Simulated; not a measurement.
SnSe$_{2}$: band-structure calculation (part 2 of 2)

The same run, continued: SnSe$_{2}$ (P-3m1, 3 atoms in the cell); DFT, HSE06, plane waves, PAW, no spin polarisation; cutoff 420 eV, 6×6×4 k-mesh, fixed occupations. The structure was built on a prototype by a generator. The geometry comes from this level: r2scan-rvv10 (a point of a series of strains). It belongs to a series of runs on one base structure; here: epitaxial_xy strain +3.0%.

Geometry of the input (Å; fractional positions):
```
3.9399  0.0000  0.0000
-1.9700  3.4121  0.0000
0.0000  0.0000  6.0414
Sn 0.0000  0.0000  0.0000
Se 0.3333  0.6667  0.2546
Se 0.6667  0.3333  0.7454
```

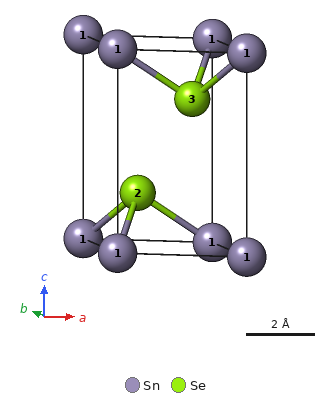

Figure 1. The structure (ball-and-stick view of the cell of the calculation, seen slightly off an axis; atoms are numbered from 1 in the order of the input). An atom can appear more than once, as a periodic image.

The program's output, continued:
```
SCF iter   1: F=—  HF=-16970.430602 eV  |F-HF|=—  |Δ(HF+E_count)|=         —  Δρ=5.85e-3  dr2=2.55e-2  ethr=1.82e-7  ⟨swp⟩=8.5  Hψ=3769  notcnv=0
preconditioner: auto → none  [insulator: Δε(μ)=1.074 eV  Ē_g=10.535 eV  n_scr=22 (ndim 8)  ℏωp=16.5 eV  f_vac=0.080]
SCF iter   2: F=—  HF=-16970.418072 eV  |F-HF|=—  |Δ(HF+E_count)|=   1.25e-2  Δρ=3.03e-3  dr2=9.15e-3  ethr=1.82e-7  ⟨swp⟩=5.7  Hψ=2884  notcnv=0  defer=2
SCF iter   3: F=—  HF=-16970.416602 eV  |F-HF|=—  |Δ(HF+E_count)|=   1.47e-3  Δρ=1.28e-3  dr2=3.03e-3  ethr=1.82e-7  ⟨swp⟩=5.0  Hψ=2890  notcnv=0
SCF iter   4: F=—  HF=-16970.428535 eV  |F-HF|=—  |Δ(HF+E_count)|=   1.19e-2  Δρ=1.10e-3  dr2=6.29e-4  ethr=1.82e-7  ⟨swp⟩=4.8  Hψ=2774  notcnv=0
SCF iter   5: F=—  HF=-16970.428380 eV  |F-HF|=—  |Δ(HF+E_count)|=   1.55e-4  Δρ=2.14e-4  dr2=4.73e-5  ethr=1.82e-7  ⟨swp⟩=4.0  Hψ=2166  notcnv=0
SCF iter   6: F=—  HF=-16970.428598 eV  |F-HF|=—  |Δ(HF+E_count)|=   2.18e-4  Δρ=1.16e-4  dr2=1.75e-5  ethr=4.95e-8  ⟨swp⟩=4.2  Hψ=2287  notcnv=0
SCF iter   7: F=-16970.428593 eV  HF=-16970.428594 eV  |F-HF|=1.30e-7  |Δ(HF+E_count)|=   4.51e-6  Δρ=1.66e-5  dr2=1.02e-6  ethr=3.62e-8  ⟨swp⟩=3.7  Hψ=1643  notcnv=0
SCF 2 stopped early in 7 iterations: F = -16970.428593 eV  dr2 = 1.02e-6
  Residual-converged pass: ⟨swp⟩=4.0  Hψ=2121  notcnv=0  max |occ|·‖R‖ = 6.2e-6 eV (tolerance 6.7e-6 eV)  dr2=1.04e-6  dr2_onsite=3.37e-8  max |Δocc| = 0.0e0
hybrid outer 1: dexx = +1.436e-2 eV, tail = 1.72e-4 eV
Exchange kernel: α = 0.2500, screened, ω = 0.2079 Å⁻¹, Wigner–Seitz truncation, v(0) = 1046.6951 eV·Å³, q-mesh 6×6×4, nearest image of the exchange supercell L = 23.64 Å, pair-density grid 20×20×27, without the augmentation charges, whose exchange is taken in its separable form by FFT convolution over the k-point mesh (sized by the pseudopotential files, 24×24×45 at the most), smooth part of the exact exchange by density-matrix convolution in up to 4.96 GiB of GPU memory as planned if the GPU has room (build and FFT work areas not counted)
Frozen-core exchange: fock
SCF iter   1: F=—  HF=-16970.428796 eV  |F-HF|=—  |Δ(HF+E_count)|=         —  Δρ=4.69e-5  dr2=1.18e-6  ethr=1.86e-6  ⟨swp⟩=2.6  Hψ=1458  notcnv=0
preconditioner: auto → none  [insulator: Δε(μ)=1.098 eV  Ē_g=10.529 eV  n_scr=22 (ndim 8)  ℏωp=16.5 eV  f_vac=0.082]
SCF iter   2: F=—  HF=-16970.428799 eV  |F-HF|=—  |Δ(HF+E_count)|=   3.17e-6  Δρ=3.30e-5  dr2=6.06e-7  ethr=2.30e-9  ⟨swp⟩=5.0  Hψ=2785  notcnv=0
SCF iter   3: F=—  HF=-16970.428799 eV  |F-HF|=—  |Δ(HF+E_count)|=   1.45e-7  Δρ=1.46e-5  dr2=7.84e-8  ethr=1.18e-9  ⟨swp⟩=3.0  Hψ=1519  notcnv=0
SCF iter   4: F=—  HF=-16970.428799 eV  |F-HF|=—  |Δ(HF+E_count)|=   1.46e-7  Δρ=2.09e-6  dr2=4.62e-9  ethr=1.47e-10  ⟨swp⟩=4.7  Hψ=2054  notcnv=0  defer=6
SCF iter   5: F=-16970.428799 eV  HF=-16970.428799 eV  |F-HF|=1.09e-11  |Δ(HF+E_count)|=   3.02e-9  Δρ=3.04e-7  dr2=1.93e-10  ethr=8.80e-12  ⟨swp⟩=3.9  Hψ=2099  notcnv=0
SCF 3 converged in 5 iterations: F = -16970.428799 eV  dr2 = 1.93e-10
  Residual-converged pass: ⟨swp⟩=2.9  Hψ=1428  notcnv=0  max |occ|·‖R‖ = 5.3e-7 eV (tolerance 5.4e-7 eV)  dr2=1.92e-10  dr2_onsite=2.09e-11  max |Δocc| = 0.0e0
hybrid outer 2: dexx = +1.133e-6 eV, tail = 4.82e-8 eV, Δε = 3.29e-3 eV (about 1.29e-4 eV left of the loop's levels), ΔF = 1.25e-2 eV/Å (tail 2.29e-3)
Exchange kernel: α = 0.2500, screened, ω = 0.2079 Å⁻¹, Wigner–Seitz truncation, v(0) = 1046.6951 eV·Å³, q-mesh 6×6×4, nearest image of the exchange supercell L = 23.64 Å, pair-density grid 20×20×27, without the augmentation charges, whose exchange is taken in its separable form by FFT convolution over the k-point mesh (sized by the pseudopotential files, 24×24×45 at the most), smooth part of the exact exchange by density-matrix convolution in up to 4.96 GiB of GPU memory as planned if the GPU has room (build and FFT work areas not counted)
Frozen-core exchange: fock
SCF iter   1: F=—  HF=-16970.428799 eV  |F-HF|=—  |Δ(HF+E_count)|=         —  Δρ=1.18e-6  dr2=1.01e-9  ethr=5.24e-10  ⟨swp⟩=4.7  Hψ=1568  notcnv=0
preconditioner: auto → none  [insulator: Δε(μ)=1.099 eV  Ē_g=10.529 eV  n_scr=22 (ndim 8)  ℏωp=16.5 eV  f_vac=0.082]
SCF iter   2: F=-16970.428799 eV  HF=-16970.428799 eV  |F-HF|=4.37e-11  |Δ(HF+E_count)|=  7.86e-10  Δρ=4.52e-7  dr2=1.44e-10  ethr=1.98e-12  ⟨swp⟩=4.0  Hψ=2587  notcnv=0
SCF 4 converged in 2 iterations: F = -16970.428799 eV  dr2 = 1.44e-10
  Residual-converged pass: ⟨swp⟩=2.1  Hψ=1231  notcnv=0  max |occ|·‖R‖ = 6.5e-7 eV (tolerance 6.6e-7 eV)  dr2=1.44e-10  dr2_onsite=1.28e-10  max |Δocc| = 0.0e0
hybrid outer 3: dexx = +6.180e-10 eV, tail = 5.60e-10 eV, Δε = 4.34e-5 eV (about 8.75e-6 eV left of the loop's levels), ΔF = 2.46e-4 eV/Å (tail 2.04e-4)
the search or the solves at the SCF's close seem to have found levels that the self-consistency loop had missed (the run counts 2). By its estimate they hold under 1e-12 electrons; where the run keeps them, the occupations were computed again with them
NSCF: frozen V_eff on 7 k-points
hybrid SCF converged: 3 outer / 14 inner (+4 warm-up), last move |dexx| = 6.18e-10 eV, tail = 5.60e-10 eV
Stability not checked: this state was not tested for a lower state beside it, because the functional holds exact exchange (a hybrid, or Hartree-Fock), whose exchange loop this test does not read (fock_operator; see scf.lower_state_search)
Free energy (F): -16970.428799 eV
Frozen-core exchange: fock
Harris-Foulkes:  -16970.428799 eV  (|F-HF|=4.37e-11)
Internal energy: -16970.428799 eV  (E = F + TS)
E sigma→0 (E₀):  -16970.428799 eV
Fermi energy:    7.090377 eV
--- Per-component energies (eV) ---
  E_band       = -1012.439446
  E_kinetic    = 420.484701
  E_local      = -6108.929164  (includes V_loc(G=0)·N_el)
  E_nonlocal   = -1224.238314
  E_hartree    = 3120.336058
  E_xc         = -465.892616
  E_vxc        = -231.919495  (∫ρ·V_xc dr)
  E_exx        = -172.774609  (= α·E_x^exact, valence–valence)
  E_paw        = -7918.423549  (= ΣΔE_a)
  E_vpaw       = 237.041132  (= ΣTr[D̂ρ^β])
  E_aug_tail   = -0.001191  (compensation charges beyond the density's cutoff)
  E_ewald      = -4619.107029
  E_core_change = -1.883087  (= ΣΔE_core)
  E_smearing   = -0.000000  (= −TS)
  E_closure    = 0.000000  (closes the sum)
  Σ components = -16970.428799   (vs F -16970.428799, Δ=3.64e-12)
--- Forces (eV/Å), atoms counted from 1 ---
  atom   1  Sn     0.00000000     0.00000000     0.00000000
  atom   2  Se     0.00000000     0.00000000    -0.22137944
  atom   3  Se     0.00000000    -0.00000000     0.22137944
  max |Σ_I F_I| component: 1.85e-17 eV/Å
--- Stress (GPa, compression-positive) ---
       -3.284875       0.000000      -0.000000
       -0.000000      -3.284875       0.000000
       -0.000000       0.000000       0.071079
  P = ⅓ Tr σ = -2.1662 GPa (-21.662 kbar)
--- Band table (eV; the first three rows and the last of 24) ---
  k-point 0: bands = ["-43.6152", "-43.6152", "-43.6151", "-43.6151", "-43.5705", "-43.5705", "-43.5701", "-43.5701", "-43.5528", "-43.5526", "-16.4053", "-16.4053", "-16.3623", "-16.3479", "-16.3479", "-7.9219", "-6.1060", "0.5447", "6.0912", "6.0912", "6.3707", "6.3707", "7.0904", "8.1895", "10.4219", "12.2306", "12.2306"]
  k-point 1: bands = ["-43.6152", "-43.6152", "-43.6151", "-43.6151", "-43.5705", "-43.5705", "-43.5701", "-43.5701", "-43.5528", "-43.5526", "-16.4053", "-16.4053", "-16.3623", "-16.3479", "-16.3479", "-7.8144", "-6.3175", "1.0064", "5.8391", "6.0118", "6.0118", "6.4904", "6.4904", "9.1216", "10.4087", "12.0377", "12.0377"]
  k-point 2: bands = ["-43.6152", "-43.6152", "-43.6151", "-43.6151", "-43.5704", "-43.5704", "-43.5703", "-43.5703", "-43.5527", "-43.5526", "-16.4053", "-16.4053", "-16.3622", "-16.3479", "-16.3479", "-7.6745", "-6.5544", "1.5943", "4.8774", "5.9608", "5.9608", "6.5830", "6.5830", "9.6932", "10.3357", "11.8585", "11.8585"]
  k-point 23: bands = ["-43.6150", "-43.6150", "-43.6150", "-43.6149", "-43.5705", "-43.5704", "-43.5704", "-43.5701", "-43.5526", "-43.5526", "-16.4252", "-16.4252", "-16.3417", "-16.3417", "-16.3387", "-5.8992", "-5.8992", "-0.7891", "2.5891", "2.5891", "3.1562", "6.7002", "6.7002", "10.0798", "12.4846", "12.4846", "13.9047"]
```

File rho_z.tsv:
```
# z_ang	rho[e/angstrom^3]
# format = dft-planar-average/11
# lattice	3.939903810	0.000000000	0.000000000
# lattice	-1.969951905	3.412056788	0.000000000
# lattice	0.000000000	0.000000000	6.041403578
# sites	3
# site	50	0.000000000	0.000000000	0.000000000
# site	34	-0.000000000	2.274704525	1.537962541
# site	34	1.969951905	1.137352263	4.503441038
0.000000	1.005848e0
0.134253	9.422242e-1
0.268507	7.839969e-1
0.402760	6.017284e-1
0.537014	4.566138e-1
0.671267	3.716187e-1
0.805520	3.457806e-1
0.939774	3.846477e-1
1.074027	5.160382e-1
1.208281	7.815972e-1
1.342534	1.153692e0
1.476788	1.440739e0
1.611041	1.412792e0
1.745294	1.084641e0
1.879548	6.945257e-1
2.013801	4.168187e-1
2.148055	2.624604e-1
2.282308	1.807196e-1
2.416561	1.322807e-1
2.550815	9.768687e-2
2.685068	7.292241e-2
2.819322	5.743304e-2
2.953575	4.996803e-2
3.087828	4.996803e-2
3.222082	5.743304e-2
3.356335	7.292241e-2
3.490589	9.768687e-2
3.624842	1.322807e-1
3.759096	1.807196e-1
3.893349	2.624604e-1
4.027602	4.168187e-1
4.161856	6.945257e-1
4.296109	1.084641e0
4.430363	1.412792e0
4.564616	1.440739e0
4.698869	1.153692e0
4.833123	7.815972e-1
4.967376	5.160382e-1
5.101630	3.846477e-1
5.235883	3.457806e-1
5.370137	3.716187e-1
5.504390	4.566138e-1
5.638643	6.017284e-1
5.772897	7.839969e-1
5.907150	9.422242e-1
```

File v_z.tsv:
```
# z_ang	v_es[eV]	v_tot[eV]
# format = dft-planar-average/11
# xc	hse06
# density_cutoff_ev	1680
# datasets	Sn=:simpson_from_first_knot:soft:fock:shift=0	Se=:simpson_from_first_knot:soft:fock:shift=0
# lattice	3.939903810	0.000000000	0.000000000
# lattice	-1.969951905	3.412056788	0.000000000
# lattice	0.000000000	0.000000000	6.041403578
# sites	3
# site	50	0.000000000	0.000000000	0.000000000
# site	34	-0.000000000	2.274704525	1.537962541
# site	34	1.969951905	1.137352263	4.503441038
0.000000	6.829814e0	-3.168179e0
0.134253	6.542728e0	-3.369492e0
0.268507	5.800152e0	-3.878002e0
0.402760	4.896760e0	-4.460067e0
0.537014	4.101326e0	-4.929603e0
0.671267	3.507796e0	-5.263174e0
0.805520	3.315148e0	-5.304033e0
0.939774	3.643164e0	-4.946289e0
1.074027	4.210913e0	-4.434250e0
1.208281	4.697560e0	-4.023722e0
1.342534	5.084617e0	-3.671997e0
1.476788	5.422494e0	-3.276418e0
1.611041	5.737317e0	-2.784527e0
1.745294	6.068767e0	-2.156084e0
1.879548	6.466194e0	-1.363058e0
2.013801	7.001317e0	-3.755715e-1
2.148055	7.801850e0	8.866175e-1
2.282308	8.959367e0	2.491809e0
2.416561	1.029186e1	4.268477e0
2.550815	1.136361e1	5.766731e0
2.685068	1.199737e1	6.764518e0
2.819322	1.235176e1	7.387690e0
2.953575	1.251702e1	7.697160e0
3.087828	1.251702e1	7.697160e0
3.222082	1.235176e1	7.387690e0
3.356335	1.199737e1	6.764518e0
3.490589	1.136361e1	5.766731e0
3.624842	1.029186e1	4.268477e0
3.759096	8.959367e0	2.491809e0
3.893349	7.801850e0	8.866175e-1
4.027602	7.001317e0	-3.755715e-1
4.161856	6.466194e0	-1.363058e0
4.296109	6.068767e0	-2.156084e0
4.430363	5.737317e0	-2.784527e0
4.564616	5.422494e0	-3.276418e0
4.698869	5.084617e0	-3.671997e0
4.833123	4.697560e0	-4.023722e0
4.967376	4.210913e0	-4.434250e0
5.101630	3.643164e0	-4.946289e0
5.235883	3.315148e0	-5.304033e0
5.370137	3.507796e0	-5.263174e0
5.504390	4.101326e0	-4.929603e0
5.638643	4.896760e0	-4.460067e0
5.772897	5.800152e0	-3.878002e0
5.907150	6.542728e0	-3.369492e0
```

Results in brief:

- outcome: converged
- space group (tolerance 0.01 Å): P-3m1 (164)
- electrons treated: 46
- free energy: −16970.4288 eV
- Fermi energy: 7.090 eV
- gap on the k-point mesh: 1.10 eV
- pressure: −2.17 GPa
- largest force (length of the vector): 0.221 eV/Å
- hardware: 1 × NVIDIA H100 80GB HBM3, 2 threads of AMD EPYC (Zen 3), 1656 GiB of memory available, shared host
- wall time: 47 s (CPU time 64 s)
- peak memory: 3.1 GiB

Remarks:

Warnings of the run: the exchange loop's threshold is looser than advised for the stress; the SCF threshold is looser than advised for the printed stress.
